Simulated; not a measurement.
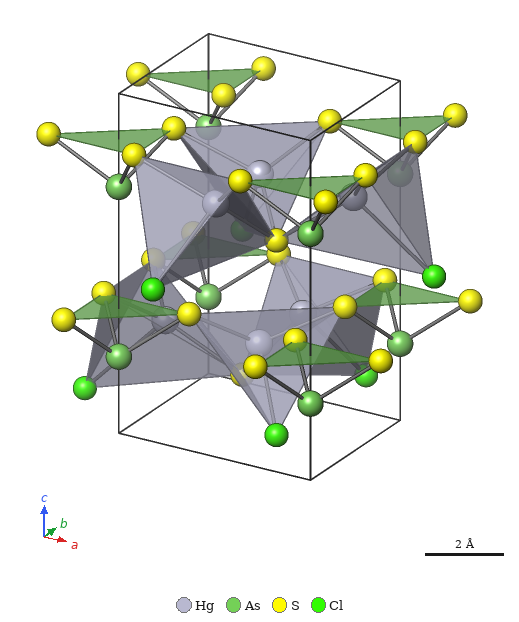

*The input geometry (polyhedral view of the cell of the calculation, seen slightly off an axis; polyhedra are completed across the faces of the cell).*

Hg3AsS4Cl: field-gradient calculation (part 1 of 2)

Hg3AsS4Cl (18 atoms in the cell), computed with DFT, r2SCAN, plane-wave PAW, default files, scalar-relativistic, no spin polarisation.

It belongs to a series of runs on one base structure; here: functional r2SCAN at the relaxed positions. Figures and captions count atoms from 1; the log counts them from 0 in places.

## The program's output
```
Hg: output.efg is read without spin–orbit coupling, which moves field gradients at and beside such atoms by some per cent and up to a factor of two; PAW files take it under magnetization.noncollinear and magnetization.spin_orbit
Engine: dft, x86_64-unknown-linux-gnu
Pseudopotentials: kind: paw
Pseudopotential: Hg, paw, valence charge 20, recommended cutoff 500 eV (meta_gga), Hg.paw
Pseudopotential: As, paw, valence charge 15, recommended cutoff 500 eV (meta_gga), As.paw
Pseudopotential: S, paw, valence charge 6, recommended cutoff 500 eV (meta_gga), S.paw
Pseudopotential: Cl, paw, valence charge 7, recommended cutoff 500 eV (meta_gga), Cl.paw
Functional definition: r2SCAN
  parameter k0 = 0.174
  parameter k1 = 0.065
  parameter a1 = 4.9479
  exchange = r2scan_x(k0 = k0, k1 = k1, a1 = a1)
  correlation = r2scan_c
Crystal: 18 atoms, lattice volume = 430.539 Å³
Basis set: ecut = 500 eV, 11019 PW (Γ), exchange–correlation on 240×240×288 points (64 copies of the dense FFT grid, shifted against one another)
Bands: 128, of which v1, the nominal top of the filled ones, is band 106 counted from 1 (105 counted from 0)
Symmetry: 12 space group operations
Space group: P63mc (ITA 186), of the structure as read, at distance tolerance 7.6e-5 Å
k-points: 10 of 75 (time reversal used)
Non-local potential: Hg, projectors of the file, l = 0: 3, l = 1: 2, l = 2: 2, l = 3: 1
Non-local potential: As, projectors of the file, l = 0: 2, l = 1: 2, l = 2: 3, l = 3: 1
Non-local potential: S, projectors of the file, l = 0: 2, l = 1: 2, l = 2: 2
Non-local potential: Cl, projectors of the file, l = 0: 2, l = 1: 2, l = 2: 2
PAW form: soft (Blöchl's): semilocal exchange-correlation on the pseudo side does not see the compensation charge
PAW frozen core: Hg, regenerated for the run's functional (the file was generated under x = pbe(κ = 0.804, μ = 0.2195149727645171), c = pbe(β = 0.06672455060314922))
PAW frozen core: As, regenerated for the run's functional (the file was generated under x = pbe(κ = 0.804, μ = 0.2195149727645171), c = pbe(β = 0.06672455060314922))
PAW frozen core: S, regenerated for the run's functional (the file was generated under x = pbe(κ = 0.804, μ = 0.2195149727645171), c = pbe(β = 0.06672455060314922))
PAW frozen core: Cl, regenerated for the run's functional (the file was generated under x = pbe(κ = 0.804, μ = 0.2195149727645171), c = pbe(β = 0.06672455060314922))
PAW one-centre angular grid: Hg, 590 points (default); XC on 160 Gauss nodes
PAW one-centre angular grid: As, 590 points (default); XC on 160 Gauss nodes
PAW one-centre angular grid: S, 302 points (default); XC on 160 Gauss nodes
PAW one-centre angular grid: Cl, 302 points (default); XC on 160 Gauss nodes
Initial density: superposition of atomic densities (neutral atoms: chi_scale 0, normalization atom), corrected by the library's trained network
Initial wavefunctions: pseudopotential atomic-orbital guess
Functional: x = r2scan, c = r2scan; τ floored in thin density (d = 2e-4 eV/Å³)
SCF iter   1: F=—  HF=-102115.388036 eV  |F-HF|=—  |Δ(HF+E_count)|=         —  Δρ=7.20e-3  dr2=1.83e-1  dr2_τ=1.93e-1  ethr=1.77e-3  ⟨swp⟩=6.3  Hψ=5052  notcnv=0  defer=24
preconditioner: auto → Resta (q_TF=auto, 2.424 Å⁻¹)  ε∞=5.0  [insulator: Δε(μ)=1.754 eV  Ē_g=10.678 eV  σ=0.020 eV  W_gap=1.00  n_scr=108 (ndim 8)  ℏωp=21.5 eV  f_vac=0.051  D(μ)=0.00/eV (n_scr^D=0)  ε∞_Penn≈5.0]
SCF iter   2: F=—  HF=-102115.416552 eV  |F-HF|=—  |Δ(HF+E_count)|=   2.85e-2  Δρ=3.48e-3  dr2=2.73e-2  dr2_τ=5.59e-3  ethr=8.64e-5  ⟨swp⟩=3.0  Hψ=2414  notcnv=0  defer=158
SCF iter   3: F=—  HF=-102115.416881 eV  |F-HF|=—  |Δ(HF+E_count)|=   3.29e-4  Δρ=1.21e-3  dr2=3.86e-3  dr2_τ=1.73e-4  ethr=1.29e-5  ⟨swp⟩=2.0  Hψ=1766  notcnv=0  defer=158
SCF iter   4: F=—  HF=-102115.417425 eV  |F-HF|=—  |Δ(HF+E_count)|=   5.44e-4  Δρ=2.00e-4  dr2=2.36e-4  dr2_τ=1.92e-5  ethr=1.82e-6  ⟨swp⟩=2.0  Hψ=1938  notcnv=0  defer=158
SCF iter   5: F=—  HF=-102115.417311 eV  |F-HF|=—  |Δ(HF+E_count)|=   1.15e-4  Δρ=9.65e-5  dr2=4.46e-5  dr2_τ=1.52e-6  ethr=1.11e-7  ⟨swp⟩=2.0  Hψ=1942  notcnv=0  defer=158
SCF iter   6: F=—  HF=-102115.417910 eV  |F-HF|=—  |Δ(HF+E_count)|=   5.99e-4  Δρ=2.15e-5  dr2=2.45e-6  dr2_τ=1.77e-7  ethr=2.10e-8  ⟨swp⟩=2.0  Hψ=1742  notcnv=0  defer=158
SCF iter   7: F=—  HF=-102115.417911 eV  |F-HF|=—  |Δ(HF+E_count)|=   1.27e-6  Δρ=5.59e-6  dr2=1.79e-7  dr2_τ=1.22e-8  ethr=1.16e-9  ⟨swp⟩=2.0  Hψ=1855  notcnv=0  defer=158
SCF iter   8: F=-102115.417911 eV  HF=-102115.417911 eV  |F-HF|=2.31e-9  |Δ(HF+E_count)|=   6.10e-8  Δρ=1.54e-6  dr2=1.65e-8  dr2_τ=1.54e-9  ethr=4.72e-11  ⟨swp⟩=10.5  Hψ=6079  notcnv=0
SCF 1 converged in 8 iterations: F = -102115.417911 eV  dr2 = 1.65e-8
  greatest PAW one-centre occupation: 1.001 electrons in one spin orbital (limit 2), on the Hg atom at site 2 (counted from 0), in its partial waves of l = 0
SCF converged after 8 iterations
Free energy (F): -102115.417911 eV
Harris-Foulkes:  -102115.417911 eV  (|F-HF|=2.31e-9)
Internal energy: -102115.417911 eV  (E = F + TS)
E sigma→0 (E₀):  -102115.417911 eV
Fermi energy:    7.988182 eV
--- Per-component energies (eV) ---
  E_band       = -3766.233675
  E_kinetic    = 4987.478728
  E_local      = -26168.677154  (includes V_loc(G=0)·N_el)
  E_nonlocal   = -603.505828
  E_hartree    = 11553.390368
  E_xc         = -2330.247818
  E_vxc        = -2919.738061  (∫ρ·V_xc dr)
  E_paw        = -69730.952887  (= ΣΔE_a)
  E_vpaw       = -2346.617087  (= ΣTr[D̂ρ^β])
  E_aug_tail   = 0.002374  (compensation charges beyond the density's cutoff)
  E_vtau       = 178.031545  (kinetic-family band-sum trace: ∫τ·v_τ [+ j·A + Jᵃ·Aᵃ] dr)
  E_ewald      = -19817.946364
  E_core_change = -4.959329  (= ΣΔE_core)
  E_smearing   = -0.000000  (= −TS)
  E_closure    = 0.000000  (closes the sum)
  Σ components = -102115.417911   (vs F -102115.417911, Δ=0.00e0)
--- Forces (eV/Å), atoms counted from 1 ---
  atom   1  Hg    -0.00000000    -0.04292660     0.00101101
  atom   2  Hg     0.03717552    -0.02146330     0.00101101
  atom   3  Hg     0.03717552     0.02146330     0.00101101
  atom   4  Hg     0.00000000     0.04292660     0.00101101
  atom   5  Hg    -0.03717552     0.02146330     0.00101101
  atom   6  Hg    -0.03717552    -0.02146330     0.00101101
  atom   7  As     0.00000000    -0.00000000     0.38088353
  atom   8  As     0.00000000     0.00000000     0.38088353
  atom   9  S     -0.08149017    -0.04704837    -0.19751903
  atom  10  S     -0.00000000    -0.09409675    -0.19751903
  atom  11  S      0.08149017    -0.04704837    -0.19751903
  atom  12  S      0.08149017     0.04704837    -0.19751903
  atom  13  S      0.00000000     0.09409675    -0.19751903
  atom  14  S     -0.08149017     0.04704837    -0.19751903
  atom  15  S     -0.00000000     0.00000000     0.20845789
  atom  16  S     -0.00000000    -0.00000000     0.20845789
  atom  17  Cl    -0.00000000    -0.00000000     0.00018414
  atom  18  Cl    -0.00000000     0.00000000     0.00018414
  max |Σ_I F_I| component: 3.01e-6 eV/Å
--- Stress (GPa, compression-positive) ---
        1.317596      -0.000000       0.000000
       -0.000000       1.317596      -0.000000
        0.000000      -0.000000       0.662483
  P = ⅓ Tr σ = 1.0992 GPa (10.992 kbar)
--- PAW observables at the nuclei: V_zz in 10²¹ V/m², potentials from the cell's mean, atoms counted from 1 ---
  atom   1  Hg V_zz =   +40.672082   η = 0.3527   by run symmetry: allowed   C_q = +380.5938 MHz
            electrostatic potential = -16787.637065 V   contact ρ = 14122993.972336 e/Å³
  atom   2  Hg V_zz =   +40.672082   η = 0.3527   by run symmetry: allowed   C_q = +380.5938 MHz
            electrostatic potential = -16787.637065 V   contact ρ = 14122993.972407 e/Å³
  atom   3  Hg V_zz =   +40.672082   η = 0.3527   by run symmetry: allowed   C_q = +380.5938 MHz
            electrostatic potential = -16787.637065 V   contact ρ = 14122993.972407 e/Å³
  atom   4  Hg V_zz =   +40.672082   η = 0.3527   by run symmetry: allowed   C_q = +380.5938 MHz
            electrostatic potential = -16787.637065 V   contact ρ = 14122993.972336 e/Å³
  atom   5  Hg V_zz =   +40.672082   η = 0.3527   by run symmetry: allowed   C_q = +380.5938 MHz
            electrostatic potential = -16787.637065 V   contact ρ = 14122993.972407 e/Å³
  atom   6  Hg V_zz =   +40.672082   η = 0.3527   by run symmetry: allowed   C_q = +380.5938 MHz
            electrostatic potential = -16787.637065 V   contact ρ = 14122993.972407 e/Å³
  atom   7  As V_zz =   -16.539615   η = 0.0000   by run symmetry: allowed   C_q = -124.3770 MHz
            electrostatic potential = -4513.622822 V   contact ρ = 235325.689940 e/Å³
  atom   8  As V_zz =   -16.539615   η = 0.0000   by run symmetry: allowed   C_q = -124.3770 MHz
            electrostatic potential = -4513.622822 V   contact ρ = 235325.689940 e/Å³
  atom   9  S  V_zz =    +9.937152   η = 0.5706   by run symmetry: allowed   C_q = -16.6754 MHz
            electrostatic potential = -1633.356561 V   contact ρ = 19742.506021 e/Å³
  atom  10  S  V_zz =    +9.937152   η = 0.5706   by run symmetry: allowed   C_q = -16.6754 MHz
            electrostatic potential = -1633.356561 V   contact ρ = 19742.506021 e/Å³
  atom  11  S  V_zz =    +9.937152   η = 0.5706   by run symmetry: allowed   C_q = -16.6754 MHz
            electrostatic potential = -1633.356561 V   contact ρ = 19742.506021 e/Å³
  atom  12  S  V_zz =    +9.937152   η = 0.5706   by run symmetry: allowed   C_q = -16.6754 MHz
            electrostatic potential = -1633.356561 V   contact ρ = 19742.506021 e/Å³
  atom  13  S  V_zz =    +9.937152   η = 0.5706   by run symmetry: allowed   C_q = -16.6754 MHz
            electrostatic potential = -1633.356561 V   contact ρ = 19742.506021 e/Å³
  atom  14  S  V_zz =    +9.937152   η = 0.5706   by run symmetry: allowed   C_q = -16.6754 MHz
            electrostatic potential = -1633.356561 V   contact ρ = 19742.506021 e/Å³
  atom  15  S  V_zz =    -3.708456   η = 0.0000   by run symmetry: allowed   C_q = +6.2231 MHz
            electrostatic potential = -1633.376056 V   contact ρ = 19741.972095 e/Å³
  atom  16  S  V_zz =    -3.708456   η = 0.0000   by run symmetry: allowed   C_q = +6.2231 MHz
            electrostatic potential = -1633.376056 V   contact ρ = 19741.972095 e/Å³
  atom  17  Cl V_zz =    +0.870416   η = 0.0000   by run symmetry: allowed   C_q = -1.7073 MHz
            electrostatic potential = -1778.049714 V   contact ρ = 24062.837629 e/Å³
  atom  18  Cl V_zz =    +0.870416   η = 0.0000   by run symmetry: allowed   C_q = -1.7073 MHz
            electrostatic potential = -1778.049714 V   contact ρ = 24062.837629 e/Å³
--- Band table (eV; the first three rows and the last of 10) ---
  k-point 0: bands = ["-109.1505", "-109.1505", "-109.1504", "-109.1504", "-109.1504", "-109.1504", "-57.0549", "-57.0548", "-57.0525", "-57.0525", "-57.0525", "-57.0525", "-57.0188", "-57.0188", "-57.0188", "-57.0188", "-57.0176", "-57.0176", "-56.9700", "-56.9700", "-56.9689", "-56.9689", "-56.9688", "-56.9688", "-29.4918", "-29.4918", "-29.4918", "-29.4918", "-29.4213", "-29.4213", "-29.4213", "-29.4213", "-29.3855", "-29.3853", "-7.8409", "-7.6007", "-7.3774", "-7.3629", "-5.9453", "-5.9352", "-5.7797", "-5.7797", "-5.7641", "-5.7641", "-2.5534", "-2.2313", "0.1107", "0.1107", "0.1566", "0.1566", "0.3746", "0.4122", "0.4997", "0.4997", "0.5137", "0.5259", "0.5259", "0.5626", "0.6164", "0.6164", "0.7118", "0.7118", "0.7249", "0.9235", "0.9235", "0.9299", "0.9803", "0.9803", "0.9881", "1.0187", "1.0187", "1.2119", "1.2119", "1.2841", "1.2914", "1.3432", "1.9451", "2.2013", "2.2013", "2.7666", "2.7666", "3.0107", "3.3277", "3.3277", "3.7603", "3.7603", "3.9668", "4.5814", "4.5814", "4.7548", "5.0510", "5.1161", "5.1161", "5.3530", "5.6086", "5.6086", "5.8463", "5.8463", "5.9707", "6.1150", "6.3330", "6.5604", "6.5604", "6.6612", "6.6612", "6.6778", "8.9396", "9.4367", "9.4367", "10.2396", "10.2396", "10.2628", "10.5255", "10.7741", "10.8390", "10.8390", "11.2367", "11.2367", "11.6934", "13.2995", "13.3597", "13.3597", "13.6625", "13.6625", "13.7599", "13.9540", "13.9540", "14.5859"]
```

The run behind this (18 atoms in its input) needed 1.7 min (wall time) on one thread of AMD EPYC 7R13 (Zen 3). Command: `dft run input.yaml --threads 1 --pin off --max-ram 3072MiB --backend cpu --events-out ev --progress --plain --runs-dir out`. The host was shared with other jobs. The program was a development build.
